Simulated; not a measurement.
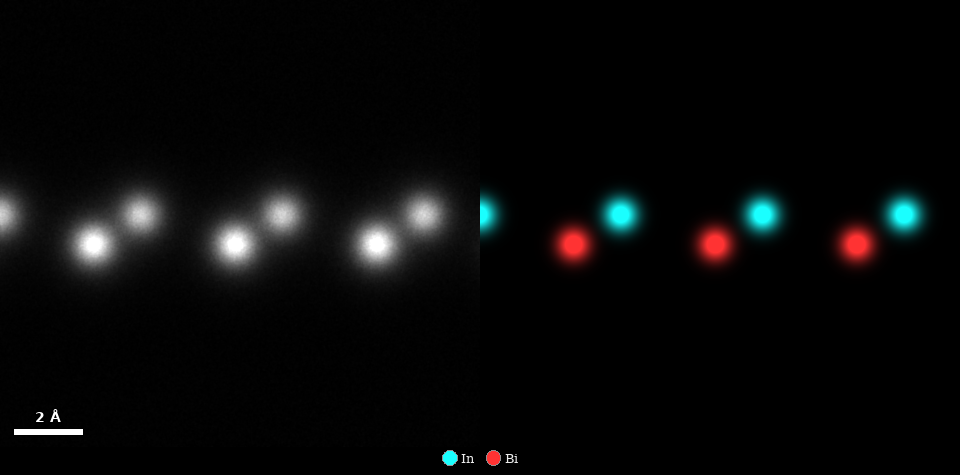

Cross-section of a sheet of composition InBi, seen along a direction in its plane, the normal pointing up. Simulated as the projected potential of neutral atoms (B = 0.5 Å²) blurred by a 0.69 Å probe, the thin-sample limit of integrated differential phase contrast. Shot noise was added. Model: the geometry relaxed with DFT PBE+D3(BJ), scalar-relativistic, plane waves, PAW; the starting structure was generated, so it need not be a known form of this composition. The right panel is a simulated map of the elements in the same area (atoms counted along the beam, one colour per element).

> How many atomic planes does the slab have, and what do they hold from top to bottom?

2 planes (atoms within 0.35 Å in height count as one plane):

| plane | content | depth below the top plane (Å) |
| --- | --- | --- |
| 1 | In | 0.0 |
| 2 | Bi | 0.9 |

> How thick is it, and how does it end on either side?

The outermost planes are 0.9 Å apart. The upper face ends in In and the lower in Bi, so the sequence of planes is different from the two sides.

The PBE+D3(BJ) cell relaxation behind this (2 atoms in its input) needed 2.6 min of wall time on one thread (processor not recorded). The command was `dft run input.yaml --threads 1 --pin off --max-ram 3072MiB --backend cpu --events-out ev --progress --plain --runs-dir out`. The program was a development build.
